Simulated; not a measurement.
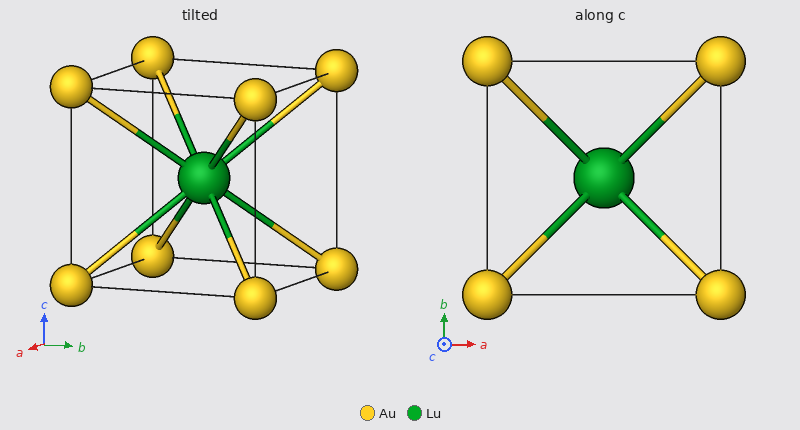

A ball-and-stick rendering, viewed slightly off an axis and along the c axis. The conventional unit cell is outlined; an atom on or near a face, edge or corner is repeated at each equivalent position. Cell: a = 3.49 Å, b = 3.49 Å, c = 3.49 Å, α = 90.00°, β = 90.00°, γ = 90.00°.

Shown is a generated cell, made by putting these elements into a known structure type (the compound may or may not exist in this form), as it stood before any relaxation. It went into a calculation with the program.

> Give a description of the structure.

It has the composition LuAu. The symmetry is that of Pm-3m (No. 221), on a primitive cubic lattice. Among the common structure types it is caesium chloride (CsCl, B2) type. The cell has 2 atoms, namely 1 Lu, 1 Au. The Au atoms are each bonded to eight Lu in a cubic arrangement at about 3.0 Å. About every Lu there are eight Au in a cubic arrangement at about 3.0 Å. The bonds build a three-dimensional framework.

Level of theory and settings: DFT, PAW plane waves, HSE06, spin-orbit, wavefunction cutoff 420 eV, a 3×3×3 sampling of the Brillouin zone, Fermi-Dirac smearing of 0.1 eV, no moments seeded, so the run stays non-magnetic, spinor wavefunctions.

> Does it come out as a metal, or with a gap?

A metal: bands cross the Fermi level.

> How charged are the atoms, by the Bader scheme?

Lu +1.58 e; Au -1.58 e.

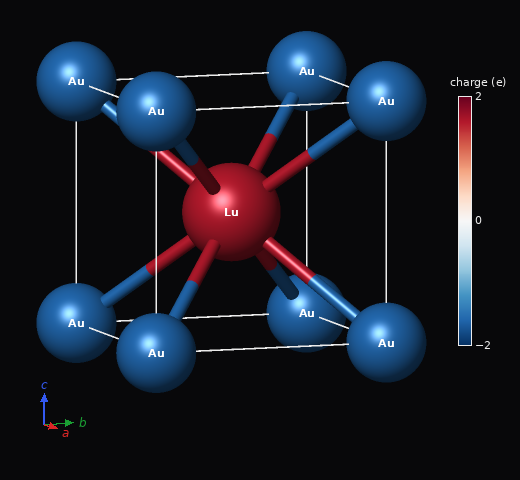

The atoms coloured by those charges. The run's cell of 2 atoms is drawn.

> Does the calculation find this structure at rest?

No. All forces vanish to within 0.01 eV/Å. The pressure is 3.4 GPa, so the cell would expand.

The run behind this (2 atoms in its input) needed 38 s of wall time on 2 threads (processor not recorded). The program was a development build.
